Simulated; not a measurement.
This input was run:

```
crystal:
  lattice:
    - [3.4595458397, 0.0, 0.0]
    - [0.0, 3.4595458397, 0.0]
    - [0.0, 0.0, 3.5733648978]
  atoms:
    - { symbol: Na, position: [0.0, 0.0, 0.0] }
    - { symbol: Cl, position: [0.5, 0.5, 0.5] }
kpoints:
  mp_grid: { grid: [6, 6, 6] }
  band_path:
    path:
      - [0.0, 0.0, 0.0]
      - [0.0, 0.5, 0.0]
      - [0.5, 0.5, 0.0]
      - [0.5, 0.5, 0.5]
      - [0.0, 0.5, 0.5]
    npoints: 1
hamiltonian:
  xc: hse06
scf:
  occupations: { method: fixed }
  n_extra_bands: 4
output:
  forces: true
  stress: true
  eigenvalues: true
```

Command:
```bash
dft run input.yaml --threads 4 --pin off --max-ram 3686MiB --backend cpu --events-out ev --progress --plain --runs-dir out
```

What will the density of states look like?

There is a gap; over the k points computed it is 5.22 eV (indirect; the smallest direct gap is 5.73 eV). The upper group of valence states starts about 3.2 eV under the valence-band top (which lies at −2.6 eV on this axis), with a gap beneath it; it holds about 6 electrons a cell.

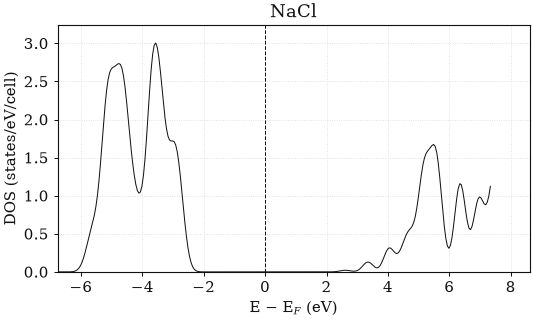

Density of states. Energies are counted from the Fermi level, put mid-gap where there is a gap. The curve is built from the levels of the k mesh with Gaussians 0.4 eV wide, which also blur the band edges.

Cost: the HSE06 single point behind this (2 atoms in its input) took 31 s of wall time on 4 threads of Arm Neoverse N1, with a peak memory of 1.2 GiB. The host was shared with other jobs. The program was a development build.
